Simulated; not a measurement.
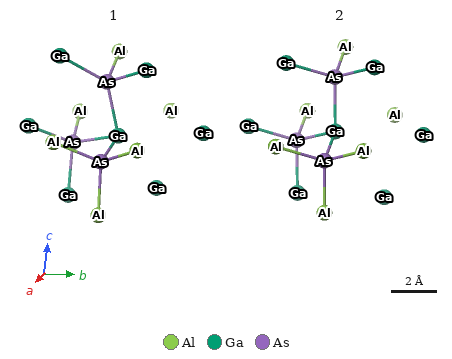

Two geometries of crystalline Al4Ga4As7 (a generated structure, set up in P1) (coarse preliminary run), drawn at one scale. One is the start of a relaxation, the other its converged end. The picture is a ball-and-stick view of the atoms within 4.2 Å of the atom that moves most (axes of the larger cell on standard axes (2 times the calculation's cell) (origin shifted)), seen slightly off an axis.

Level of theory: DFT r2SCAN, scalar-relativistic, plane waves, PAW. (plane-wave cutoff 500 eV; k-point mesh 2 × 2 × 2; occupations gaussian; smearing width 0.1 eV; mesh shifted by (0.5, 0.5, 0.5); no spin polarisation; cell and atoms relaxed; force threshold 0.04 eV/Å; at most 50 steps)

Question: Which geometry has the lower energy?

Answer: Structure 1 is the relaxed one. Case: 1 of 8 As atoms taken out at random. Over 10 accepted moves (11 points after the start) the energy falls by 27.8 meV per atom. The largest force component goes from 0.78 to 0.023 eV/Å. The pressure goes from −0.67 to 0.03 GPa. At 1 point the geometry stayed and the basis and grid were re-selected for the new cell (energy shift of 0.1 meV per atom at most each time). The largest move relative to the cell is that of a Ga atom, 0.45 Å roughly along [−2 3 −2]. By element the largest moves are Ga 0.45 Å, Al 0.40 Å, As 0.23 Å. The drawn cell changes as follows: a 13.895 → 13.761 Å (−1.0 %), b 8.024 → 8.025 Å (0.0 %), c 8.023 → 7.929 Å (−1.2 %), α 90.0° → 89.7°, γ 90.0° → 89.4°; the volume changes by −2.0 %. Some distances before and after: As–Ga 2.448 → 2.598 Å, As–Ga 2.417 → 2.560 Å, As–Ga 2.498 → 2.599 Å, As–Ga 2.528 → 2.431 Å. Bond angles that change, for instance: Ga–As–Ga 109.9° → 133.9°, As–Ga–As 110.8° → 95.9°, As–Ga–As 107.3° → 97.9°. The space group (tolerance 0.01 Å) goes from P1 (No. 1) to Cm (No. 8).

Limits of the set-up: the k-point mesh may be coarse for a cell with partly filled bands.

The r2SCAN cell relaxation behind this (15 atoms in its input) took 75 s of wall time on 4 threads of AMD EPYC 9R45 (Zen 5), with a peak memory of 1.8 GiB. Command: `dft run input.yaml --threads 4 --pin off --max-ram 9216MiB --backend cpu --events-out ev --progress --plain --runs-dir out`. The host was shared with other jobs. The program was a development build.
